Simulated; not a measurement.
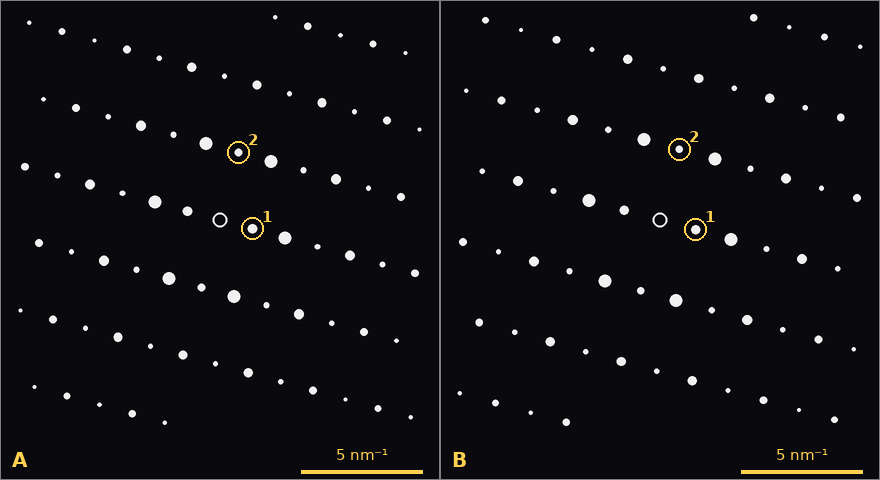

Kinematic electron diffraction patterns (300 kV, B = 0.5 Å², same scale) along [011] of the run's own cell, for the start and the end of one relaxation of Rb2CaH4 with DFT PBE, scalar-relativistic, plane waves, PAW. k mesh 4×4×8. The start is a generated model structure, and the relaxation ends in the nearest stationary point of its symmetry, not necessarily the ground state. Spot 1 is -1 0 0 and spot 2 is 0 -1 1 in both.

Start structure:

```yaml
crystal:
  lattice:
    - [6.51498, 0.00000, 0.00000]
    - [0.00000, 6.51498, 0.00000]
    - [0.00000, 0.00000, 3.78904]
  atoms:
    - { symbol: Rb, position: [0.50000, 0.00000, 0.50000] }
    - { symbol: Rb, position: [0.00000, 0.50000, 0.50000] }
    - { symbol: Ca, position: [0.00000, 0.00000, 0.00000] }
    - { symbol: H, position: [0.23323, 0.23323, 0.00000] }
    - { symbol: H, position: [0.76677, 0.23323, 0.00000] }
    - { symbol: H, position: [0.76677, 0.76677, 0.00000] }
    - { symbol: H, position: [0.23323, 0.76677, 0.00000] }
```

**Which pattern belongs to the start structure, and which to the relaxed one?**

B is the start: its cell gives d(1) = 6.515 Å, d(2) = 3.275 Å and an angle of 90.0°. A is the relaxed structure, with d(1) = 7.124 Å (+9.3 %), d(2) = 3.429 Å (+4.7 %) and 90.0°.

**Summarise the relaxation behind the change.**

The volume changed by +23.5 % to 28.37 Å³ an atom; with the mean shift removed, the atoms moved by up to 0.19 Å relative to the cell; the space group stayed P4/mmm (No. 123); the free energy fell by 44 meV an atom. Relaxed cell: a = 7.124 Å, b = 7.124 Å, c = 3.913 Å, α = 90.00°, β = 90.00°, γ = 90.00°.

Timing: the PBE cell relaxation behind this (7 atoms in its input) took 45 s (wall time) on one thread of Arm Neoverse V2, with a peak memory of 0.44 GiB. The command was `dft run input.yaml --threads 1 --pin off --max-ram 2560MiB --backend cpu --events-out ev --progress --plain --runs-dir out`. The host was shared with other jobs. The program was a development build.
